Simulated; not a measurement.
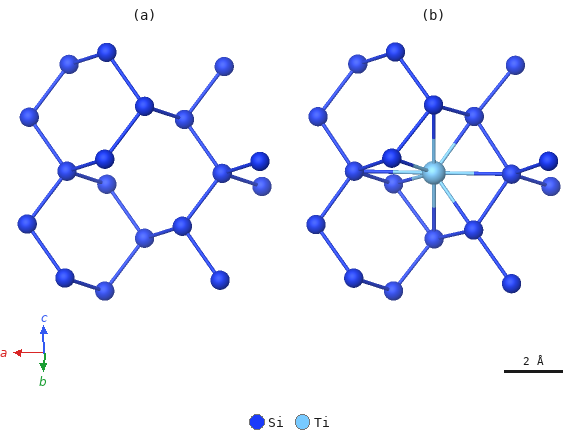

Left: perfect Si. Right: the same region with one point defect, after relaxing the atoms in a supercell of 64 sites. A ball-and-stick model of the atoms within 5.4 Å of one point, in a slice 4.2 Å thick across the line of sight, seen from a free direction.

The calculation used an electronic-structure code, DFT, PBEsol, PAW, plane waves. Set-up: plane-wave cutoff 420 eV; k-point mesh 1 × 1 × 1; mesh shifted by (0.25, 0.25, 0.25); collinear spin. Fermi-Dirac smearing of 0.01 eV. A uniform background neutralises the charged cell. The axes drawn are those of the host's conventional cell.

Which defect is it?

An extra titanium atom is put between the host's atoms (an interstitial).

The charge state of the cell is +2.

What does the relaxation do around it?

The Ti atom starts at a place that has, in the undisturbed host, about 10 Si at 2.35 to 2.72 Å around it and ends with 10 Si at 2.46 to 2.79 Å. Of the host's atoms, a silicon atom moves furthest from its site, by 0.16 Å. The cell's net moment is 2.00 μB.

Limits of the set-up: the cell is charged, on a uniform background, and energies carry no finite-size correction.

Cost: the PBEsol relaxation behind this (65 atoms in its input) took 5.8 s (wall time) on one NVIDIA GB200 GPU, with 8 threads of Arm Neoverse V2. The command was `dft run in.yaml --threads 8 --pin off --max-ram 118750MiB --runs-dir r --events-out ev --progress --plain --backend cuda --devices 0, --max-vram 170GiB`. The machine was shared, so the time is rough. The program was a development build.
